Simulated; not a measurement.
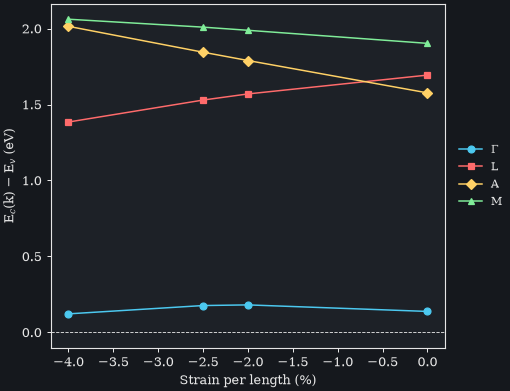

Lowest conduction level at each named k point, counted from the valence-band top at Γ. The names follow the standardised cell of this lattice; in reduced coordinates of the cell that was run, L is (0.5, 0, 0.5), A is (0, 0, 0.5) and M is (0.5, 0, 0).

System: wurtzite InAs, space group P6_3mc, 4 atoms in the cell, relaxed with r2SCAN; unstrained, a = 4.312 Å, c = 7.079 Å (hexagonal axes). The cell is strained biaxially in the xy plane; the length along z and the atoms are relaxed again with r2SCAN. Points keep the names and reduced coordinates of the unstrained primitive cell. Method: r2SCAN, built-in PAW set, no spin polarisation, no spin-orbit coupling, 12×12×4 k mesh, 500 eV cutoff, Fermi-Dirac smearing of 0.02 eV.

### How does each level move from −4 % to 0 %?

Γ goes from 0.12 through a maximum of 0.18 eV near −2 % to 0.14 eV, L rises by 0.31 eV, A falls by 0.43 eV and M falls by 0.16 eV.

### Which of these conduction levels is lowest, and does that change?

The lowest is the one at Γ, over the whole range, so among these points the gap stays direct.

### How fast do the levels move with strain?

Straight lines through the points have slopes of +76 at L, −109 at A and −40 at M (meV for each 1 % of strain). No slope is given for Γ, where the curve bends too much.

The values:
```csv
strain,Γ (eV),L (eV),A (eV),M (eV)
−4 %,0.12,1.38,2.01,2.06
−2.5 %,0.18,1.53,1.84,2.01
−2 %,0.18,1.57,1.79,1.99
0 %,0.14,1.69,1.58,1.90
```

Spin-orbit coupling is left out, which matters for In and As. The PAW data sets were made with another functional. LDA, GGA and most meta-GGA functionals understate gaps. The usual form of InAs is zincblende.

Cost: 4 timed runs behind this (r2SCAN single point; inputs of 4 atoms) took 7.6 s to 2 min of wall time each, on 2 to 4 threads of AMD EPYC (Zen 3) or Intel Xeon Platinum 8488C (Sapphire Rapids), where recorded. Launch command of the longest: `dft run input.yaml --threads 2 --pin off --max-ram 2211MiB --backend cpu --events-out ev --progress --plain --runs-dir out`. Some hosts were shared, so the times are rough. The program was a development build.
